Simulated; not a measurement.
Band-structure calculation of Eu (part 2 of 2)

Continued. System: Eu (4 atoms in the cell). Method: DFT, PBE, all-electron LAPW, scalar-relativistic, spin-polarised; 10×10×3 k-mesh, Fermi–Dirac smearing of 0.1 eV, collinear spins. It belongs to a series of runs on one base structure; here: volume scaled by 0.45, LAPW.

Geometry of the input (Å; fractional positions):
```
2.9885  0.0000  0.0000
-1.4942  2.5881  0.0000
0.0000  0.0000  9.7036
Eu 0.0000  0.0000  0.0000
Eu 0.0000  0.0000  0.5000
Eu 0.3333  0.6667  0.2500
Eu 0.6667  0.3333  0.7500
```

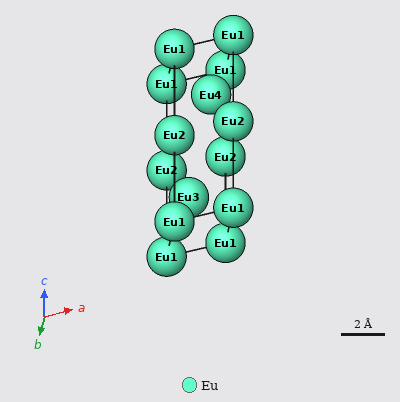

*The input geometry (spheres-only view of the cell of the calculation, seen at an oblique angle; atoms are numbered from 1 in the order of the input).*

### Output, continued
```
--- Band table (eV; the first three rows and the last of 56) ---
  k-point 0 ↑: bands = ["-319.2192", "-319.2192", "-319.1992", "-319.1992", "-230.5403", "-230.5403", "-230.5353", "-230.5353", "-230.5353", "-230.5353", "-230.5215", "-230.5215", "-230.5215", "-230.5215", "-230.5117", "-230.5117", "-107.0920", "-107.0920", "-107.0918", "-107.0918", "-107.0918", "-107.0918", "-107.0883", "-107.0883", "-107.0883", "-107.0883", "-107.0793", "-107.0793", "-107.0793", "-107.0793", "-107.0719", "-107.0719", "-107.0696", "-107.0696", "-107.0696", "-107.0696", "-15.8936", "-15.5259", "-15.5144", "-15.1117", "3.5206", "5.3695", "5.3879", "7.1175", "7.1175", "7.3682", "7.3682", "7.3830", "7.3830", "7.6477", "7.6477", "7.6819", "22.1015", "23.0954", "23.6321", "23.7454", "24.5839", "24.6165", "24.8508", "24.9368", "24.9807", "25.1202", "25.1202", "25.1238", "25.1238", "25.1478", "25.2295", "25.2295", "25.2402", "25.2402", "25.3089", "25.3958", "25.3958", "25.4023", "25.4023", "25.4944", "25.7093", "25.7093", "25.7495", "25.7495", "25.7657", "25.7772", "25.7777", "25.7892", "27.8038", "27.8038", "27.9711", "27.9711", "28.3202", "28.4924", "28.5197", "28.9060", "28.9060", "29.1862", "29.1862", "31.5563", "31.5563", "32.1773", "32.7596", "32.7596", "34.2400"]
  k-point 1 ↑: bands = ["-319.2192", "-319.2192", "-319.1992", "-319.1992", "-230.5403", "-230.5403", "-230.5353", "-230.5353", "-230.5353", "-230.5353", "-230.5215", "-230.5215", "-230.5215", "-230.5215", "-230.5117", "-230.5117", "-107.0920", "-107.0920", "-107.0918", "-107.0918", "-107.0918", "-107.0918", "-107.0883", "-107.0883", "-107.0883", "-107.0883", "-107.0793", "-107.0793", "-107.0793", "-107.0793", "-107.0719", "-107.0719", "-107.0696", "-107.0696", "-107.0696", "-107.0696", "-15.8453", "-15.7109", "-15.3208", "-15.1688", "3.7540", "4.4134", "6.4489", "7.1513", "7.1513", "7.2448", "7.2448", "7.3304", "7.5100", "7.5100", "7.6104", "7.6104", "22.5271", "23.1931", "23.4150", "23.4413", "24.5675", "24.6338", "24.6851", "24.7935", "25.0304", "25.0997", "25.1354", "25.1354", "25.1388", "25.1388", "25.1888", "25.1888", "25.1939", "25.1939", "25.4451", "25.4791", "25.4791", "25.4832", "25.4832", "25.4895", "25.6457", "25.6457", "25.6707", "25.6707", "25.7673", "25.7716", "25.7833", "25.7876", "27.9924", "27.9924", "27.9998", "28.1487", "28.1487", "28.1684", "28.6689", "28.6689", "28.8866", "28.8866", "29.9493", "31.4981", "31.9868", "31.9868", "32.6380", "32.6380", "34.4968"]
  k-point 2 ↑: bands = ["-319.2192", "-319.2192", "-319.1992", "-319.1992", "-230.5403", "-230.5403", "-230.5353", "-230.5353", "-230.5353", "-230.5353", "-230.5215", "-230.5215", "-230.5215", "-230.5215", "-230.5117", "-230.5117", "-107.0920", "-107.0920", "-107.0918", "-107.0918", "-107.0918", "-107.0918", "-107.0883", "-107.0883", "-107.0883", "-107.0883", "-107.0793", "-107.0793", "-107.0793", "-107.0793", "-107.0719", "-107.0719", "-107.0697", "-107.0697", "-107.0697", "-107.0696", "-15.8338", "-15.4794", "-15.4679", "-15.0814", "3.6333", "5.3384", "5.3567", "6.7597", "7.0068", "7.1030", "7.1091", "7.2916", "7.2994", "7.3070", "7.6093", "7.6327", "22.6384", "23.5334", "24.0013", "24.1779", "24.5191", "24.5303", "24.8233", "24.9110", "24.9340", "24.9654", "25.0942", "25.1047", "25.1365", "25.1398", "25.2432", "25.2506", "25.2678", "25.2709", "25.3699", "25.3802", "25.4133", "25.4318", "25.5158", "25.5211", "25.6498", "25.6549", "25.6890", "25.6922", "25.7053", "25.7058", "25.7347", "25.7592", "27.3684", "27.6797", "27.9476", "27.9644", "28.1481", "28.3485", "28.4275", "29.1023", "29.4437", "29.5516", "29.6920", "30.4343", "30.9133", "31.6469", "33.1229", "33.5382", "34.1030"]
  k-point 27 ↓: bands = ["-313.9037", "-313.9037", "-313.8816", "-313.8816", "-225.2426", "-225.2426", "-225.2343", "-225.2343", "-225.2343", "-225.2343", "-225.2203", "-225.2203", "-225.2203", "-225.2203", "-225.2083", "-225.2083", "-101.8186", "-101.8186", "-101.8139", "-101.8139", "-101.8139", "-101.8139", "-101.8088", "-101.8088", "-101.8087", "-101.8087", "-101.8048", "-101.8048", "-101.8047", "-101.8047", "-101.7971", "-101.7971", "-101.7817", "-101.7817", "-101.7817", "-101.7817", "-11.9797", "-11.9565", "-11.8951", "-11.8734", "6.3200", "6.4209", "6.4418", "6.7745", "7.1392", "7.2397", "7.6035", "7.7769", "8.4835", "8.8739", "9.0293", "9.1835", "24.6029", "24.6266", "26.1188", "26.7659", "26.9959", "27.2583", "27.6381", "27.8812", "28.6850", "28.7909", "28.9982", "29.1230", "29.3741", "29.3919", "29.5092", "29.5264", "29.5620", "29.6550", "29.7541", "29.8479", "29.9355", "29.9630", "29.9747", "30.0807", "30.2524", "30.2936", "30.3384", "30.3456", "30.3565", "30.3631", "30.4213", "30.4422", "30.4628", "30.4794", "30.5454", "30.5625", "30.9254", "31.1612", "31.2447", "31.4382", "32.4971", "32.5087", "33.7233", "33.9672", "36.0781", "36.7493", "37.5940", "37.7514", "39.9590"]
--- Löwdin populations: 4 sites ---
  site symbol       q [e]    m [muB]
     0     Eu     62.9763     6.9758
     1     Eu     62.9763     6.9758
     2     Eu     62.9977     6.9356
     3     Eu     62.9977     6.9356
  spilling = 0.000206 (of n_electrons = 252.000000)
```

### File populations.tsv
```
# site	symbol	l	j	q_up	q_dn
# orbitals = lowdin
# n_electrons = 252.000000
# spilling = 0.000206
# projection_atom_Eu: 1s2 2s2 2p6 3s2 3p6 3d10 4s2 4p6 4d10 4f7 5s2 5p6 5d0 6s2
0	Eu	0_1S	-	0.999999	0.999999
0	Eu	0_2S	-	0.999955	0.999946
0	Eu	0_3S	-	0.999407	0.999277
0	Eu	0_4S	-	0.993843	0.992548
0	Eu	0_5S	-	0.909644	0.895510
0	Eu	0_6S	-	0.196034	0.165833
0	Eu	1_2P	-	3.000000	3.000000
0	Eu	1_3P	-	2.999983	2.999981
0	Eu	1_4P	-	2.998945	2.998720
0	Eu	1_5P	-	2.877072	2.811687
0	Eu	2_3D	-	4.999998	4.999999
0	Eu	2_4D	-	4.999577	4.999688
0	Eu	2_5D	-	1.381161	1.070579
0	Eu	3_4F	-	6.620453	0.066482
1	Eu	0_1S	-	0.999999	0.999999
1	Eu	0_2S	-	0.999955	0.999946
1	Eu	0_3S	-	0.999407	0.999277
1	Eu	0_4S	-	0.993843	0.992548
1	Eu	0_5S	-	0.909644	0.895510
1	Eu	0_6S	-	0.196034	0.165833
1	Eu	1_2P	-	3.000000	3.000000
1	Eu	1_3P	-	2.999983	2.999981
1	Eu	1_4P	-	2.998945	2.998720
1	Eu	1_5P	-	2.877072	2.811687
1	Eu	2_3D	-	4.999998	4.999999
1	Eu	2_4D	-	4.999577	4.999688
1	Eu	2_5D	-	1.381161	1.070579
1	Eu	3_4F	-	6.620453	0.066482
2	Eu	0_1S	-	0.999999	0.999999
2	Eu	0_2S	-	0.999956	0.999947
2	Eu	0_3S	-	0.999421	0.999299
2	Eu	0_4S	-	0.993986	0.992771
2	Eu	0_5S	-	0.911304	0.898396
2	Eu	0_6S	-	0.197235	0.168794
2	Eu	1_2P	-	3.000000	3.000000
2	Eu	1_3P	-	2.999983	2.999981
2	Eu	1_4P	-	2.998950	2.998711
2	Eu	1_5P	-	2.877912	2.809891
2	Eu	2_3D	-	4.999998	4.999999
2	Eu	2_4D	-	4.999573	4.999686
2	Eu	2_5D	-	1.371430	1.100411
2	Eu	3_4F	-	6.616935	0.063172
3	Eu	0_1S	-	0.999999	0.999999
3	Eu	0_2S	-	0.999956	0.999947
3	Eu	0_3S	-	0.999421	0.999299
3	Eu	0_4S	-	0.993986	0.992771
3	Eu	0_5S	-	0.911304	0.898396
3	Eu	0_6S	-	0.197235	0.168794
3	Eu	1_2P	-	3.000000	3.000000
3	Eu	1_3P	-	2.999983	2.999981
3	Eu	1_4P	-	2.998950	2.998711
3	Eu	1_5P	-	2.877912	2.809891
3	Eu	2_3D	-	4.999998	4.999999
3	Eu	2_4D	-	4.999573	4.999686
3	Eu	2_5D	-	1.371430	1.100411
3	Eu	3_4F	-	6.616935	0.063172
```

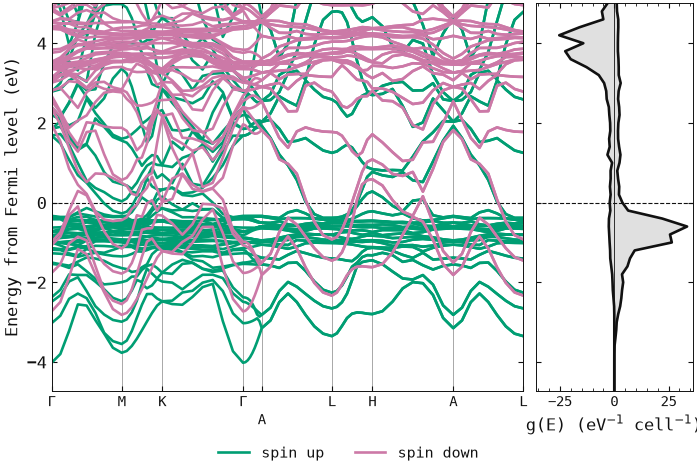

*Band structure along Γ–M–K–Γ–A–L–H–A–L and density of states, with energies from the Fermi level.*

Bands cross the Fermi level: a metal at this level of theory.

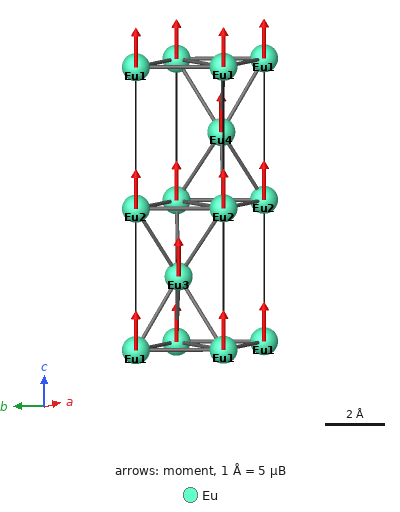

*Magnetic moments of the sites as red arrows (ball-and-stick view of the cell of the calculation, seen at an oblique angle; atoms are numbered from 1 in the order of the input); small moments hardly show. The run is collinear, so the axis drawn is arbitrary.*

Site moments: Eu1, Eu2 (6.83 μB); Eu3, Eu4 (6.81 μB). They are counted near the atoms and needn't add up to the moment of the cell.

Time and hardware: the run behind this (4 atoms in its input) needed 3.4 min of wall time on 2 threads of Intel Xeon Platinum 8375C (Ice Lake), with a peak memory of 1.1 GiB. Command: `dft run input.yaml --threads 2 --pin off --max-ram 6144MiB --backend cpu --events-out ev --progress --plain --runs-dir out`. The host was shared, and the program was a development build.
